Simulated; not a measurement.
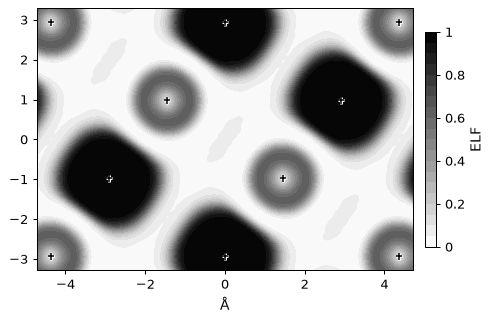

The electron localisation function on a plane through atoms (crosses mark nuclei in the plane).

Method: DFT, PBE, plane waves, PAW.

Candidates:
A. CdI$_{2}$, a = 4.08 Å, b = 4.08 Å, c = 21.35 Å, α = 90.00°, β = 90.00°, γ = 120.00°. Space group R-3m; started from the CdCl2 (3R octahedral) bulk prototype, which need not be the ambient phase; changed on purpose from its base cell (epitaxial xy strain -4.0%); computed pressure about 3 GPa in this cell.
B. GaN, a = 2.98 Å, b = 2.98 Å, c = 7.48 Å, α = 90.00°, β = 90.00°, γ = 120.00°. Space group R-3m; started from the rocksalt prototype, which need not be the ambient phase; changed on purpose from its base cell (shear 111 strain +2.3%); computed pressure about 3 GPa in this cell.
C. NaH, a = 3.39 Å, b = 3.39 Å, c = 8.74 Å, α = 90.00°, β = 90.00°, γ = 120.00°. Space group R-3m; started from the rocksalt prototype, which need not be the ambient phase; changed on purpose from its base cell (shear 111 strain +5.2%).

Question: Which system is this?

Answer: Candidate C: NaH on the (110) plane of the conventional cell, which holds Na and H. Na–H (2.44 Å): the ELF climbs to about 1 towards the hydrogen; a hydride-like H with a filled shell, bound largely ionically.

Timing: 3 timed runs behind this (PBE single point; inputs of 2 to 3 atoms) took 1.8 to 11 s of wall time each, on 4 threads (processor not recorded). Launch command: `dft run input.yaml --threads 4 --pin off --max-ram 3686MiB --backend cpu --events-out ev --progress --plain --runs-dir out`. The program was a development build.
